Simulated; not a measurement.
## CdSe: single-point calculation

System: CdSe (Pnma, 8 atoms in the cell).
Method: DFT, PBE, plane waves, PAW, no spin polarisation.

The structure was made by a generator, so it may or may not be a known phase.

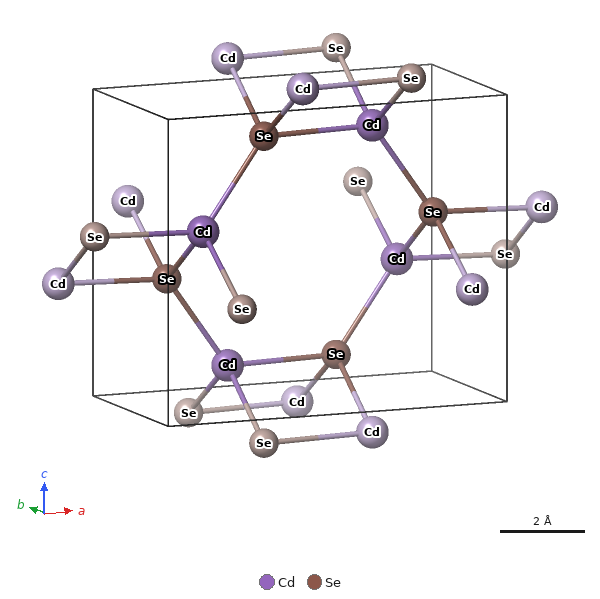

Fig. 1: The input geometry (ball-and-stick view of the cell of the calculation, seen slightly off an axis; neighbours outside the cell are drawn fainter).

Input file:
```yaml
crystal:
  lattice:
    - [8.8088296552, 0.0, 0.0]
    - [0.0, 4.6078393185, 0.0]
    - [0.0, 0.0, 7.4585918236]
  atoms:
    - { symbol: Cd, position: [0.8418116418, 0.75, 0.403195448] }
    - { symbol: Cd, position: [0.6581883582, 0.25, 0.903195448] }
    - { symbol: Cd, position: [0.3418116418, 0.75, 0.096804552] }
    - { symbol: Cd, position: [0.1581883582, 0.25, 0.596804552] }
    - { symbol: Se, position: [0.8377617627, 0.25, 0.6065027854] }
    - { symbol: Se, position: [0.6622382373, 0.75, 0.1065027854] }
    - { symbol: Se, position: [0.3377617627, 0.25, 0.8934972146] }
    - { symbol: Se, position: [0.1622382373, 0.75, 0.3934972146] }
  symmetry: { detect: false }
basis:
  ecutwfc: "200 eV"
kpoints:
  mp_grid: { grid: [4, 6, 4] }
hamiltonian:
  xc: pbe
scf:
  occupations: { method: gaussian, width: 0.02 }
output:
  forces: true
  eigenvalues: true
  stress: true
```

Launch command:
```bash
dft run input.yaml --threads 4 --pin off --max-ram 8192MiB --backend cpu --events-out ev --progress --plain --runs-dir out
```

Output:
```
Warning: basis.ecutwfc = 200 eV is below the records' recommended 420 eV, and the density's cutoff is lower with it unless basis.ecutrho_ratio is high enough to keep the records' density cutoff: compare with a run at a higher cutoff
Engine: dft, x86_64-unknown-linux-gnu
Pseudopotentials: kind: paw
Pseudopotential: Cd, paw, valence charge 20, recommended cutoff 420 eV (normal), Cd.paw
Pseudopotential: Se, paw, valence charge 16, recommended cutoff 420 eV (normal), Se.paw
Functional definition: PBE
  parameter kappa = 0.804
  parameter beta = 0.06672455060314922
  exchange = pbe_x(kappa = kappa, mu = beta*pi^2/3)
  correlation = pbe_c(beta = beta)
Crystal: 8 atoms, lattice volume = 302.742 Å³
Basis set: ecut = 200 eV, 1955 PW (Γ), exchange–correlation on 90×48×72 points (8 copies of the dense FFT grid, shifted against one another)
Bands: 87, of which v1, the nominal top of the filled ones, is band 72 counted from 1 (71 counted from 0)
Symmetry: 1 space group operations
k-points: 52 of 96 (time reversal used)
Non-local potential: Cd, projectors of the file, l = 0: 3, l = 1: 2, l = 2: 2, l = 3: 1
Non-local potential: Se, projectors of the file, l = 0: 2, l = 1: 2, l = 2: 3, l = 3: 1
PAW form: soft (Blöchl's): semilocal exchange-correlation on the pseudo side does not see the compensation charge
PAW one-centre angular grid: Cd, 590 points (default); XC on 64 Gauss nodes
PAW one-centre angular grid: Se, 590 points (default); XC on 64 Gauss nodes
Initial density: superposition of atomic densities (neutral atoms: chi_scale 0, normalization atom), corrected by the library's trained network
Initial wavefunctions: pseudopotential atomic-orbital guess
Functional: x = pbe(κ = 0.804, μ = 0.2195149727645171), c = pbe(β = 0.06672455060314922)
SCF iter   1: F=—  HF=-54843.373021 eV  |F-HF|=—  |Δ(HF+E_count)|=         —  Δρ=8.83e-2  dr2=1.11e1  ethr=1.77e-3  ⟨swp⟩=6.0  Hψ=15624  notcnv=0  defer=14
preconditioner: auto → Resta (q_TF=auto, 2.410 Å⁻¹)  ε∞=3.8  [insulator: Δε(μ)=0.403 eV  Ē_g=10.876 eV  σ=0.020 eV  W_gap=1.00  n_scr=72 (ndim 8)  ℏωp=18.1 eV  f_vac=0.327  D(μ)=0.00/eV (n_scr^D=0)  ε∞_Penn≈3.8  vacuum switching on, ρ_ref=8.6e-3 e/Å³]
SCF iter   2: F=—  HF=-54835.489197 eV  |F-HF|=—  |Δ(HF+E_count)|=    7.88e0  Δρ=2.47e-2  dr2=5.88e-1  ethr=1.77e-3  ⟨swp⟩=2.0  Hψ=9250  notcnv=0  defer=526
SCF iter   3: F=—  HF=-54835.046831 eV  |F-HF|=—  |Δ(HF+E_count)|=   4.42e-1  Δρ=6.52e-3  dr2=8.77e-2  ethr=4.08e-4  ⟨swp⟩=2.0  Hψ=8990  notcnv=0  defer=318
automatic band count: iteration 3 solves 83 bands in place of 87: the levels show a gap, and the empty bands left out lie too high to hold charge; the band table lists the bands solved (type scf.n_extra_bands for more)
SCF iter   4: F=—  HF=-54835.033956 eV  |F-HF|=—  |Δ(HF+E_count)|=   1.29e-2  Δρ=7.85e-4  dr2=1.60e-3  ethr=6.09e-5  ⟨swp⟩=2.0  Hψ=6074  notcnv=0  defer=318
SCF iter   5: F=—  HF=-54835.033640 eV  |F-HF|=—  |Δ(HF+E_count)|=   3.16e-4  Δρ=1.97e-4  dr2=1.31e-4  ethr=1.11e-6  ⟨swp⟩=2.0  Hψ=5678  notcnv=0  defer=318
SCF iter   6: F=—  HF=-54835.033660 eV  |F-HF|=—  |Δ(HF+E_count)|=   2.06e-5  Δρ=6.29e-5  dr2=1.22e-5  ethr=9.08e-8  ⟨swp⟩=2.0  Hψ=5870  notcnv=0  defer=318
SCF iter   7: F=—  HF=-54835.033406 eV  |F-HF|=—  |Δ(HF+E_count)|=   2.55e-4  Δρ=1.67e-5  dr2=7.24e-7  ethr=8.48e-9  ⟨swp⟩=2.0  Hψ=7521  notcnv=0  defer=318
SCF iter   8: F=-54835.033409 eV  HF=-54835.033408 eV  |F-HF|=4.57e-7  |Δ(HF+E_count)|=   2.54e-6  Δρ=4.56e-6  dr2=8.35e-8  ethr=6.94e-11  ⟨swp⟩=9.6  Hψ=16959  notcnv=0
SCF 1 converged in 8 iterations: F = -54835.033409 eV  dr2 = 8.35e-8
  greatest PAW one-centre occupation: 1.125 electrons in one spin orbital (limit 2), on the Cd atom at site 1 (counted from 0), in its partial waves of l = 2
SCF converged after 8 iterations
Free energy (F): -54835.033409 eV
Harris-Foulkes:  -54835.033408 eV  (|F-HF|=4.57e-7)
Internal energy: -54835.033409 eV  (E = F + TS)
E sigma→0 (E₀):  -54835.033409 eV
Fermi energy:    4.117194 eV
--- Per-component energies (eV) ---
  E_band       = -4294.524942
  E_kinetic    = 2679.033085
  E_local      = -30586.184359  (includes V_loc(G=0)·N_el)
  E_nonlocal   = -2252.608117
  E_hartree    = 14380.235214
  E_xc         = -1155.674660
  E_vxc        = -1319.602594  (∫ρ·V_xc dr)
  E_paw        = -24072.624370  (= ΣΔE_a)
  E_vpaw       = -1575.559121  (= ΣTr[D̂ρ^β])
  E_aug_tail   = -0.082615  (compensation charges beyond the density's cutoff)
  E_ewald      = -13827.127587
  E_smearing   = -0.000000  (= −TS)
  E_closure    = 0.000000  (closes the sum)
  Σ components = -54835.033409   (vs F -54835.033409, Δ=0.00e0)
--- Forces (eV/Å), atoms counted from 1 ---
  atom   1  Cd     0.07587440     0.00000001     0.03596836
  atom   2  Cd    -0.07590624     0.00000001     0.03599063
  atom   3  Cd     0.07590534    -0.00000000    -0.03599162
  atom   4  Cd    -0.07587146     0.00000004    -0.03597065
  atom   5  Se     0.06759995    -0.00000000    -0.03442978
  atom   6  Se    -0.06765195     0.00000000    -0.03446127
  atom   7  Se     0.06765271    -0.00000002     0.03446266
  atom   8  Se    -0.06760296    -0.00000001     0.03443193
  max |Σ_I F_I| component: 2.62e-7 eV/Å
--- Stress (GPa, compression-positive) ---
       -2.447439       0.000000      -0.000043
        0.000000      -2.437866      -0.000000
       -0.000042      -0.000000      -2.249726
  P = ⅓ Tr σ = -2.3783 GPa (-23.783 kbar)
--- Band table (eV; the first three rows and the last of 52) ---
  k-point 0: bands = ["-101.2216", "-101.2077", "-101.1935", "-101.1801", "-61.6761", "-61.6573", "-61.6512", "-61.6429", "-61.6365", "-61.6244", "-61.6143", "-61.6118", "-61.6099", "-61.5954", "-61.5851", "-61.5607", "-45.5681", "-45.5645", "-45.5552", "-45.5546", "-45.5428", "-45.5313", "-45.5124", "-45.5106", "-45.5054", "-45.5032", "-45.4947", "-45.4885", "-45.4880", "-45.4847", "-45.4839", "-45.4825", "-45.4688", "-45.4653", "-45.4652", "-45.4533", "-7.9987", "-7.7846", "-7.7272", "-7.6709", "-4.8531", "-4.7376", "-4.7279", "-4.6711", "-4.6588", "-4.6326", "-4.6137", "-4.5946", "-4.5678", "-4.5429", "-4.5129", "-4.4973", "-4.4715", "-4.4275", "-4.3780", "-4.3539", "-4.2675", "-4.2497", "-4.1534", "-4.1311", "0.2655", "0.8000", "1.6027", "1.8020", "2.3763", "2.4776", "3.2263", "3.2280", "3.6328", "3.6969", "3.7462", "3.8846", "4.3498", "6.5239", "6.8398", "7.6873", "8.3040", "8.9091", "9.1758", "10.0208", "10.0984", "10.1390", "10.1870"]
  k-point 1: bands = ["-101.2141", "-101.2130", "-101.1845", "-101.1804", "-61.6599", "-61.6576", "-61.6496", "-61.6482", "-61.6317", "-61.6217", "-61.6117", "-61.6056", "-61.5998", "-61.5975", "-61.5828", "-61.5564", "-45.5737", "-45.5669", "-45.5507", "-45.5423", "-45.5386", "-45.5263", "-45.5228", "-45.5139", "-45.5120", "-45.5041", "-45.5001", "-45.4896", "-45.4828", "-45.4810", "-45.4745", "-45.4643", "-45.4580", "-45.4580", "-45.4571", "-45.4497", "-7.9678", "-7.8215", "-7.7164", "-7.6760", "-4.7871", "-4.7734", "-4.7132", "-4.6560", "-4.6241", "-4.6218", "-4.6105", "-4.6001", "-4.5416", "-4.5258", "-4.5116", "-4.4632", "-4.4402", "-4.4343", "-4.3428", "-4.3375", "-4.2936", "-4.2571", "-4.1809", "-4.1387", "0.2883", "1.0212", "1.1282", "2.3899", "2.5301", "2.5745", "2.8402", "3.1081", "3.3119", "3.5292", "3.5745", "3.7729", "5.2645", "6.6459", "6.7633", "7.4884", "8.2763", "8.6727", "9.2713", "9.8333", "9.9983", "10.1398", "10.3777"]
  k-point 2: bands = ["-101.2230", "-101.2227", "-101.1677", "-101.1674", "-61.6584", "-61.6582", "-61.6555", "-61.6552", "-61.6316", "-61.6312", "-61.6098", "-61.6095", "-61.5751", "-61.5749", "-61.5566", "-61.5563", "-45.5534", "-45.5533", "-45.5484", "-45.5483", "-45.5225", "-45.5224", "-45.5194", "-45.5194", "-45.5064", "-45.5064", "-45.5021", "-45.5021", "-45.4918", "-45.4918", "-45.4635", "-45.4635", "-45.4489", "-45.4489", "-45.4447", "-45.4447", "-7.8975", "-7.8974", "-7.6888", "-7.6888", "-4.8106", "-4.8104", "-4.6929", "-4.6928", "-4.5925", "-4.5923", "-4.5824", "-4.5822", "-4.5677", "-4.5676", "-4.5460", "-4.5459", "-4.4171", "-4.4170", "-4.2918", "-4.2916", "-4.1839", "-4.1837", "-4.1290", "-4.1289", "0.5276", "0.5276", "1.8640", "1.8640", "2.8060", "2.8061", "2.8203", "2.8203", "3.3099", "3.3099", "3.5352", "3.5353", "6.3073", "6.3073", "6.9835", "6.9835", "8.3531", "8.3531", "9.5549", "9.5549", "10.0508", "10.0508", "10.5728"]
  k-point 51: bands = ["-101.1848", "-101.1848", "-101.1844", "-101.1844", "-61.6403", "-61.6403", "-61.6400", "-61.6400", "-61.6083", "-61.6083", "-61.6080", "-61.6080", "-61.5640", "-61.5640", "-61.5637", "-61.5637", "-45.5420", "-45.5420", "-45.5420", "-45.5420", "-45.5029", "-45.5029", "-45.5029", "-45.5029", "-45.4918", "-45.4918", "-45.4918", "-45.4918", "-45.4644", "-45.4644", "-45.4644", "-45.4644", "-45.4426", "-45.4425", "-45.4425", "-45.4425", "-7.7247", "-7.7247", "-7.7246", "-7.7246", "-4.6497", "-4.6497", "-4.6496", "-4.6496", "-4.5536", "-4.5536", "-4.5534", "-4.5534", "-4.4168", "-4.4168", "-4.4167", "-4.4167", "-4.3283", "-4.3283", "-4.3281", "-4.3281", "-4.0957", "-4.0957", "-4.0956", "-4.0956", "0.4474", "0.4474", "0.4475", "0.4475", "2.7679", "2.7679", "2.7680", "2.7680", "3.0333", "3.0333", "3.0333", "3.0333", "6.9915", "6.9915", "6.9916", "6.9916", "9.4500", "9.4500", "9.4500", "9.4500", "10.2827", "10.2828", "10.2828"]
```

Results in brief:

| quantity | value |
| --- | --- |
| outcome | converged |
| space group (tolerance 0.01 Å) | Pnma (62) |
| electrons treated | 144 |
| free energy | −54835.0334 eV |
| Fermi energy | 4.117 eV |
| gap on the k-point mesh | 0.47 eV |
| pressure | −2.38 GPa |
| largest force (length of the vector) | 0.084 eV/Å |
| hardware | 4 threads of Intel Xeon @ 2.50GHz (Skylake/Cascade Lake), 128 GiB of memory available, shared host |
| wall time | 15 s (CPU time 55 s) |
| peak memory | 0.7 GiB |

Remarks:

Settings noted for this run: crystal.symmetry set to {"detect": false}; basis.ecutwfc set to 200 eV (from 420). These settings are looser than, or depart from, a standard set-up, so the numbers are not reference values for this system. Warnings of the run: the cutoff is below the recommended one.
